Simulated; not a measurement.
## Thickness series of a Zr/SiC/Zr junction

Aim: the conductance of Zr/SiC/Zr junctions as the barrier thickens. Both electrodes are Zr hcp(0001); the barrier is SiC wurtzite(0001) (whole bilayers). In the first transport cell, after relaxation, the nearest pair of electrode and barrier is Zr–C at 2.49 Å, at a slant, at the lower face and Zr–Si at 2.81 Å, at a slant, at the upper one. All share a net of side 3.09 Å, which strains the lower electrode by -4.3 % and the barrier by +0.0 %, against typed lattice constants near PBE's. The first steps treat the bulk electrodes alone.

Main program and level: unnamed code; PBE DFT, plane waves, PAW files, in the first sound run; inputs show where later runs differ.

## Step 1: Set-up

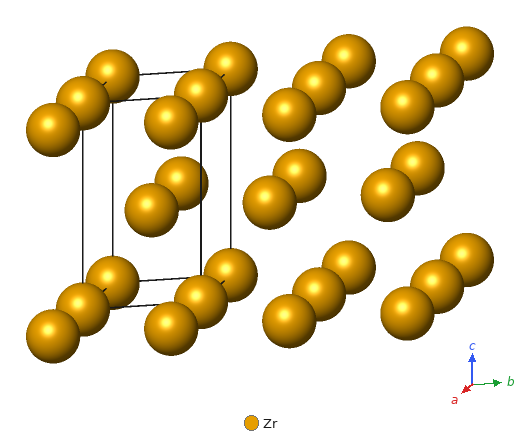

The starting structure, seen slightly off an axis (zirconium orange). 2×3×1 cells are drawn. Some periodic images of atoms are drawn too.

## Step 2: The strained electrode

The electrode is held to the junction's net and relaxed along the normal; its spacing is used for the ideal lead layers.

Input file input.yaml:

```yaml
crystal:
  lattice:
    - [3.09, 0.0, 0.0]
    - [-1.545, 2.6760184977, 0.0]
    - [0.0, 0.0, 5.3268606811]
  atoms:
    - { symbol: Zr, position: [0.0, 0.0, 0.0] }
    - { symbol: Zr, position: [0.3333333333, 0.6666666667, 0.5] }
kpoints:
  mp_grid: { grid: [12, 12, 6] }
scf:
  occupations: { method: fermi_dirac, width: 0.1 }
  max_iter: 150
hamiltonian:
  xc: pbe
relax:
  f_tol: 0.01
  max_steps: 40
  cell: { fix: [a, b, angles] }
```

Launch:

```console
$ dft run input.yaml --threads 4 --pin off --max-ram 12288MiB --backend cpu --events-out ev --progress --plain --runs-dir out
```

Numbers of over 12 decimals in the logs are rounded to 6 here.

The log of the run:

```text
Engine: dft, aarch64-unknown-linux-gnu
Pseudopotentials: kind: paw
Pseudopotential: Zr, paw, valence charge 12, recommended cutoff 420 eV (normal), Zr.paw
Functional definition: PBE
  parameter kappa = 0.804
  parameter beta = 0.066725
  exchange = pbe_x(kappa = kappa, mu = beta*pi^2/3)
  correlation = pbe_c(beta = beta)
Crystal: 2 atoms, lattice volume = 44.047 Å³
Basis set: ecut = 420 eV, 845 PW (Γ), exchange–correlation on 48×48×72 points (8 copies of the dense FFT grid, shifted against one another)
Bands: 16, of which v1, the nominal top of the filled ones, is band 12 counted from 1 (11 counted from 0)
Symmetry: 24 space group operations
Space group: P63/mmc (ITA 194), of the structure as read, at distance tolerance 3.5e-5 Å
k-points: 76 of 864
Non-local potential: Zr, projectors of the file, l = 0: 3, l = 1: 2, l = 2: 2, l = 3: 2
PAW form: soft (Blöchl's): semilocal exchange-correlation on the pseudo side does not see the compensation charge
PAW one-centre angular grid: Zr, 590 points (default); XC on 64 Gauss nodes
Initial density: superposition of atomic densities (neutral atoms: chi_scale 0, normalization atom), corrected by the library's trained network
Initial wavefunctions: pseudopotential atomic-orbital guess
Functional: x = pbe(κ = 0.804, μ = 0.219515), c = pbe(β = 0.066725)
SCF iter   1: F=—  HF=-8367.617645 eV  |F-HF|=—  |Δ(HF+E_count)|=         —  Δρ=2.58e-3  dr2=1.10e-3  ethr=1.77e-3  ⟨swp⟩=4.8  Hψ=5167  notcnv=0
preconditioner: auto → Kerker (q_TF=auto, 2.466 Å⁻¹)  [metal: Δε(μ)=0.015 eV  Ē_g=3.290 eV  σ=0.100 eV  W_gap=0.04  n_scr=10 (ndim 8)  ℏωp=15.8 eV  f_vac=0.000  D(μ)=2.38/eV (n_scr^D=22)]
SCF iter   2: F=—  HF=-8367.617013 eV  |F-HF|=—  |Δ(HF+E_count)|=   6.32e-4  Δρ=1.56e-3  dr2=4.65e-4  ethr=4.60e-6  ⟨swp⟩=2.7  Hψ=2681  notcnv=0
SCF iter   3: F=—  HF=-8367.617287 eV  |F-HF|=—  |Δ(HF+E_count)|=   2.74e-4  Δρ=3.01e-4  dr2=2.29e-5  ethr=1.94e-6  ⟨swp⟩=2.9  Hψ=2297  notcnv=0
SCF iter   4: F=—  HF=-8367.617308 eV  |F-HF|=—  |Δ(HF+E_count)|=   2.08e-5  Δρ=1.27e-4  dr2=4.56e-6  ethr=9.56e-8  ⟨swp⟩=2.4  Hψ=2070  notcnv=0
iter 5 did not close the SCF: its close was put off for the readings that it lacked (scf_convergence_deferred on its scf_iter line)
SCF iter   5: F=-8367.617307 eV  HF=-8367.617307 eV  |F-HF|=3.25e-9  |Δ(HF+E_count)|=   1.01e-6  Δρ=1.25e-5  dr2=4.75e-8  ethr=1.90e-8  ⟨swp⟩=2.0  Hψ=1942  notcnv=0
SCF iter   6: F=-8367.617307 eV  HF=-8367.617307 eV  |F-HF|=1.46e-9  |Δ(HF+E_count)|=   2.11e-9  Δρ=3.62e-6  dr2=3.26e-9  ethr=1.98e-10  ⟨swp⟩=2.0  Hψ=4007  notcnv=0
SCF 1 converged in 6 iterations: F = -8367.617307 eV  dr2 = 3.26e-9
  greatest PAW one-centre occupation: 0.996 electrons in one spin orbital (limit 2), on the Zr atom at site 1 (counted from 0), in its partial waves of l = 0
relax step   1: F+E_penalty+E_count = -8367.61730668 eV  Δ(F+E_penalty+E_count) = +0.000e0 eV  max|allowed force component| = 7.401e-17 eV/Å  Δτ_max = 0.0000 Å  P = +5.727 GPa  Ω = 44.047 Å³  fix = [a, b, alpha, beta, gamma]  reactions: a +7.442, b +7.442 GPa  (6 SCF iters, dr2 threshold 1.00e-7 eV, accepted)
Crystal: 2 atoms, lattice volume = 45.017 Å³
Basis set: ecut = 420 eV, 895 PW (Γ), exchange–correlation on 48×48×72 points (8 copies of the dense FFT grid, shifted against one another)
Initial density: handed on by an earlier stage of this run
Initial wavefunctions: those handed on with the density
iter 1 solved again at ethr=4.53e-6 eV; its pass at ethr=3.10e-3 eV (dr2=1.09e-3 eV) is discarded
SCF iter   1: F=—  HF=-8367.621614 eV  |F-HF|=—  |Δ(HF+E_count)|=         —  Δρ=1.47e-3  dr2=1.05e-3  ethr=4.53e-6  ⟨swp⟩=1.9  Hψ=8240  notcnv=0
preconditioner: auto → Kerker (q_TF=auto, 2.457 Å⁻¹)  [metal: Δε(μ)=0.021 eV  Ē_g=3.240 eV  σ=0.100 eV  W_gap=0.05  n_scr=10 (ndim 8)  ℏωp=15.7 eV  f_vac=0.000  D(μ)=2.41/eV (n_scr^D=22)]
SCF iter   2: F=—  HF=-8367.621444 eV  |F-HF|=—  |Δ(HF+E_count)|=   1.70e-4  Δρ=9.00e-4  dr2=4.13e-4  ethr=4.39e-6  ⟨swp⟩=1.0  Hψ=1216  notcnv=0
SCF iter   3: F=—  HF=-8367.621339 eV  |F-HF|=—  |Δ(HF+E_count)|=   1.05e-4  Δρ=9.84e-5  dr2=2.85e-6  ethr=1.72e-6  ⟨swp⟩=2.2  Hψ=1630  notcnv=0
SCF iter   4: F=—  HF=-8367.621389 eV  |F-HF|=—  |Δ(HF+E_count)|=   5.06e-5  Δρ=1.84e-5  dr2=7.44e-8  ethr=8.33e-10  ⟨swp⟩=4.0  Hψ=4385  notcnv=0
SCF iter   5: F=-8367.621389 eV  HF=-8367.621389 eV  |F-HF|=1.10e-9  |Δ(HF+E_count)|=   3.86e-8  Δρ=2.87e-6  dr2=2.12e-9  ethr=3.10e-10  ⟨swp⟩=2.0  Hψ=3803  notcnv=0
SCF 2 converged in 5 iterations: F = -8367.621389 eV  dr2 = 2.12e-9
relax step   2: F+E_penalty+E_count = -8367.62138915 eV  Δ(F+E_penalty+E_count) = -4.082e-3 eV  max|allowed force component| = 7.055e-17 eV/Å  Δτ_max = 0.0000 Å  P = +3.323 GPa  Ω = 45.017 Å³  energy of the carried Pulay correction = -1.189e-4 eV  fix = [a, b, alpha, beta, gamma]  reactions: a +5.392, b +5.392 GPa  (5 SCF iters, dr2 threshold 2.00e-7 eV, accepted)
Crystal: 2 atoms, lattice volume = 44.763 Å³
iter 1 solved again at ethr=2.11e-7 eV; its pass at ethr=3.10e-3 eV (dr2=5.06e-5 eV) is discarded
SCF iter   1: F=—  HF=-8367.622089 eV  |F-HF|=—  |Δ(HF+E_count)|=         —  Δρ=3.90e-4  dr2=7.29e-5  ethr=2.11e-7  ⟨swp⟩=2.5  Hψ=7714  notcnv=0
preconditioner: auto → Kerker (q_TF=auto, 2.459 Å⁻¹)  [metal: Δε(μ)=0.013 eV  Ē_g=3.256 eV  σ=0.100 eV  W_gap=0.03  n_scr=10 (ndim 8)  ℏωp=15.7 eV  f_vac=0.000  D(μ)=2.40/eV (n_scr^D=22)]
SCF iter   2: F=—  HF=-8367.622122 eV  |F-HF|=—  |Δ(HF+E_count)|=   3.34e-5  Δρ=2.37e-4  dr2=2.79e-5  ethr=2.11e-7  ⟨swp⟩=1.0  Hψ=1216  notcnv=0
SCF iter   3: F=—  HF=-8367.622115 eV  |F-HF|=—  |Δ(HF+E_count)|=   7.14e-6  Δρ=2.52e-5  dr2=2.47e-7  ethr=1.16e-7  ⟨swp⟩=2.1  Hψ=1574  notcnv=0
SCF iter   4: F=-8367.622115 eV  HF=-8367.622115 eV  |F-HF|=4.38e-9  |Δ(HF+E_count)|=   4.95e-8  Δρ=6.38e-6  dr2=7.32e-9  ethr=8.33e-10  ⟨swp⟩=3.9  Hψ=3827  notcnv=0
SCF 3 converged in 4 iterations: F = -8367.622115 eV  dr2 = 7.32e-9
relax step   3: F+E_penalty+E_count = -8367.62211501 eV  Δ(F+E_penalty+E_count) = -7.259e-4 eV  max|allowed force component| = 6.014e-17 eV/Å  Δτ_max = 0.0000 Å  P = +3.927 GPa  Ω = 44.763 Å³  energy of the carried Pulay correction = -8.792e-5 eV  fix = [a, b, alpha, beta, gamma]  reactions: a +5.917, b +5.917 GPa  (4 SCF iters, dr2 threshold 2.00e-7 eV, accepted)
[...]
relax step   4: F+E_penalty+E_count = -8367.62211996 eV  Δ(F+E_penalty+E_count) = -4.949e-6 eV  max|allowed force component| = 6.939e-17 eV/Å  Δτ_max = 0.0000 Å  P = +3.968 GPa  Ω = 44.746 Å³  energy of the carried Pulay correction = -8.585e-5 eV  fix = [a, b, alpha, beta, gamma]  reactions: a +5.952, b +5.952 GPa  (3 SCF iters, dr2 threshold 7.13e-9 eV, accepted)
Basis set: ecut = 420 eV, 895 PW (Γ), exchange–correlation on 48×48×80 points (8 copies of the dense FFT grid, shifted against one another)
Initial wavefunctions: pseudopotential atomic-orbital guess (no wavefunctions were taken with the density)
iter 1 solved again at ethr=5.99e-8 eV; its pass at ethr=3.10e-3 eV (dr2=1.44e-5 eV) is discarded
SCF iter   1: F=—  HF=-8367.622208 eV  |F-HF|=—  |Δ(HF+E_count)|=         —  Δρ=2.46e-5  dr2=2.90e-8  ethr=5.99e-8  ⟨swp⟩=3.7  Hψ=9119  notcnv=0
SCF iter   2: F=—  HF=-8367.622209 eV  |F-HF|=—  |Δ(HF+E_count)|=   1.00e-6  Δρ=1.27e-5  dr2=7.68e-9  ethr=1.21e-10  ⟨swp⟩=1.9  Hψ=1738  notcnv=0
SCF iter   3: F=—  HF=-8367.622209 eV  |F-HF|=—  |Δ(HF+E_count)|=   4.91e-8  Δρ=6.65e-7  dr2=8.59e-11  ethr=3.20e-11  ⟨swp⟩=2.6  Hψ=2253  notcnv=0
SCF iter   4: F=-8367.622209 eV  HF=-8367.622209 eV  |F-HF|=0.00e0  |Δ(HF+E_count)|=  3.09e-11  Δρ=1.40e-7  dr2=5.99e-12  ethr=1.00e-12  ⟨swp⟩=5.0  Hψ=4840  notcnv=0
SCF 5 converged in 4 iterations: F = -8367.622209 eV  dr2 = 5.99e-12
relax step   5: F+E_penalty+E_count = -8367.62220937 eV  Δ(F+E_penalty+E_count) = -8.941e-5 eV  max|allowed force component| = 6.476e-17 eV/Å  Δτ_max = 0.0000 Å  P = +3.969 GPa  Ω = 44.746 Å³  fix = [a, b, alpha, beta, gamma]  reactions: a +5.953, b +5.953 GPa  stress off target by 6.08e-4 GPa on what of the cell is left free  SCF on the basis re-selected at this cell (its energy is not comparable with the rows above)  (4 SCF iters)
basis re-selected at this cell: Δ(F+E_penalty+E_count) = -8.941e-5 eV, ΔP = +0.001 GPa vs the last step (what re-selecting the basis moved, of the pressure what is left beyond the Pulay correction that the steps carried, after the strain that the cell walked since its last selection, with what the two solves' SCF thresholds leave and, on support functions, any second-order correction that the steps lacked; it is no measure of the basis error at this ecutwfc). The dense FFT grid was sized anew with the basis: this SCF ran on 24×24×40 points, the steps before it on 24×24×36, so part of this shift can come from that change (see relax.cell in the input reference). [rest of the remark cut]
SCF converged after 4 iterations
Free energy (F): -8367.622209 eV
Harris-Foulkes:  -8367.622209 eV  (|F-HF|=0.00e0)
Internal energy: -8367.542299 eV  (E = F + TS)
E sigma→0 (E₀):  -8367.582254 eV
Entropy (-TS):   -0.079910 eV (-39.955 meV/atom)
Fermi energy:    14.582657 eV
--- Per-component energies (eV) ---
  E_band       = -176.390512
  E_kinetic    = 667.956407
  E_local      = -1220.092818  (includes V_loc(G=0)·N_el)
  E_nonlocal   = 161.741897
  E_hartree    = 378.991574
  E_xc         = -323.766700
  E_vxc        = -382.495978  (∫ρ·V_xc dr)
  E_paw        = -5908.541366  (= ΣΔE_a)
  E_vpaw       = -161.483236  (= ΣTr[D̂ρ^β])
  E_aug_tail   = 0.000049  (compensation charges beyond the density's cutoff)
  E_ewald      = -2123.831344
  E_smearing   = -0.079910  (= −TS)
  E_closure    = -0.000000  (closes the sum)
  Σ components = -8367.622209   (vs F -8367.622209, Δ=0.00e0)
--- Forces (eV/Å), atoms counted from 1 ---
  atom   1  Zr    -0.00000000    -0.00000000     0.00000000
  atom   2  Zr     0.00000000     0.00000000     0.00000000
  max |Σ_I F_I| component: 0.00e0 eV/Å
--- Stress (GPa, compression-positive) ---
        5.952519       0.000000       0.000000
        0.000000       5.952519       0.000000
        0.000000       0.000000       0.000608
  P = ⅓ Tr σ = 3.9685 GPa (39.685 kbar)
--- Relaxed structure (4 steps of the walk, 4 accepted, 1 SCFs on fresh bases) ---
  F+E_penalty+E_count = -8367.62220937 eV   max|allowed force component| = 6.476e-17 eV/Å   (the final SCF, on the basis selected at the relaxed cell)
  cell:  # Å, volume = 44.7458 Å³
    - [3.090000, 0, 0.0]
    - [-1.545000, 2.676018, 0.0]
    - [0.0, 0.0, 5.411338]
  atoms:
    - { symbol: Zr, position: [9.25185853962003e-18, -5.08852219630634e-17, 0.0] }
    - { symbol: Zr, position: [0.333333, 0.666667, 0.500000] }
```

Elapsed: 3.9 s, on 4 threads of Arm Neoverse V1, shared host; peak memory 0.37 GiB; 13 s of CPU time.

The steps of the relaxation:

| step | energy less that of the first step (eV) | largest force component (eV/Å) | pressure (GPa) | volume (Å³) |
| --- | --- | --- | --- | --- |
| 1 | 0.0000 | 0.0000 | 5.73 | 44.05 |
| 2 | -0.0041 | 0.0000 | 3.32 | 45.02 |
| 3 | -0.0048 | 0.0000 | 3.93 | 44.76 |
| 4 | -0.0048 | 0.0000 | 3.97 | 44.75 |
| 5* | -0.0049 | 0.0000 | 3.97 | 44.75 |

Relaxation steps marked * repeat the geometry before them on a plane-wave basis chosen anew for their cell, so energy and pressure can jump there.

The run keeps the 24 symmetry operations that it works with, so distortions that break them were not tested.

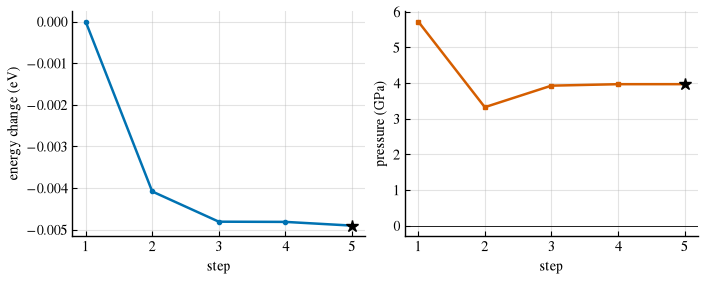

Energy and pressure along the relaxation. Stars mark steps on a basis chosen anew.

| conventional cell, symmetrised | before | after | change |
| --- | --- | --- | --- |
| a (Å) | 3.090 | 3.090 | +0.0 % |
| b (Å) | 3.090 | 3.090 | +0.0 % |
| c (Å) | 5.327 | 5.411 | +1.6 % |
| volume (Å³/atom) | 22.02 | 22.37 | +1.6 % |

The relaxed structure:

```cif
data_structure
_symmetry_space_group_name_H-M 'P 1'
_symmetry_Int_Tables_number 1
_cell_length_a 3.0900
_cell_length_b 3.0900
_cell_length_c 5.4113
_cell_angle_alpha 90.000
_cell_angle_beta 90.000
_cell_angle_gamma 120.000
_cell_volume 44.75
loop_
_atom_site_label
_atom_site_type_symbol
_atom_site_fract_x
_atom_site_fract_y
_atom_site_fract_z
_atom_site_occupancy
Zr1 Zr 0.00000 0.00000 0.00000 1
Zr2 Zr 0.33333 0.66667 0.50000 1
```

This step gave:

- free energy: -8367.6222 eV
- Fermi energy: 14.58 eV
- pressure: 3.969 GPa

The cell grew by 1.6 % in volume.

(Continued in part 2 of 6.)

[Logs are printed without paths, hosts, clocks, repeated set-up lines and the standing remarks that a program may print on its own settings, such as how far it seeks lower states.]

[Hosts, paths, dates, database ids (printed as entryN), source tags and the programs' standing remarks are cut or masked in the printed files.]
